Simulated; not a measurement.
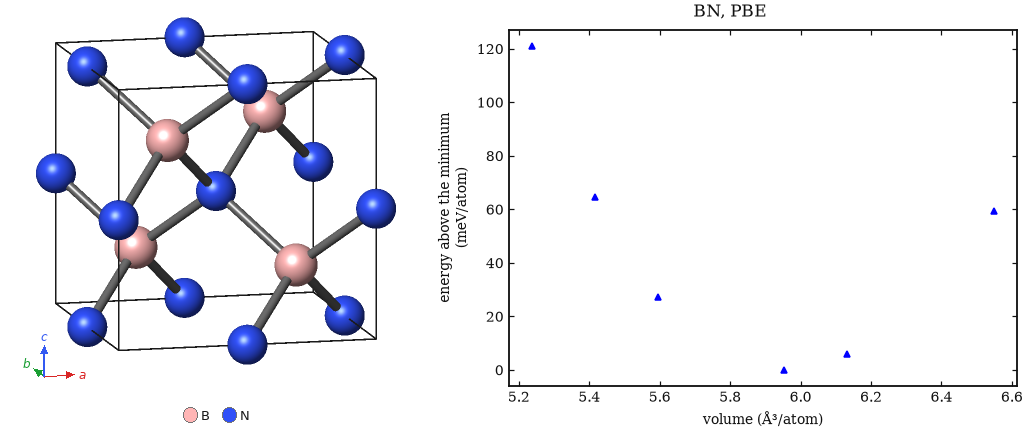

The plot gives the computed energy above the minimum against volume for BN, space group F-43m (No. 216) (cell built by us, not taken from a database). The conventional cell is drawn beside the plot.

Starting cell:
```xyz
2
Lattice="0.0000 1.8123 1.8123 1.8123 0.0000 1.8123 1.8123 1.8123 0.0000" Properties=species:S:1:pos:R:3 pbc="T T T"
B     0.9062    0.9062    0.9062
N     1.8123    1.8123    1.8123
```

Method: third-order Birch-Murnaghan fit to density functional energies at scaled volumes of the given relaxed cell, shape and atoms relaxed at each volume (as far as symmetry leaves them free); energies count from the fitted minimum; plane waves with PAW datasets, Γ-centred k mesh. Level: PBE, no spin polarisation.

- wave cutoff: 420 eV
- k mesh: 12×12×12
- occupations: Gaussian
- smearing width: 0.02 eV

The points at volume 5.774 Å³/atom and 6.310 Å³/atom are left out of the plot. What values does the calculation give there?

```
volume (Å³/atom)  energy above the minimum (meV/atom)
           5.774                                  6.5
           6.310                                 22.6
```

Wall-clock times with 2 atoms in the input, where recorded: PBE single point (7 runs), 1.6 to 2.2 s each; PBE cell relaxation, 3.9 s. They ran on one thread of Arm Neoverse N1. Each time covers all that its run computed. The hosts were shared with other jobs. The program was a development build.
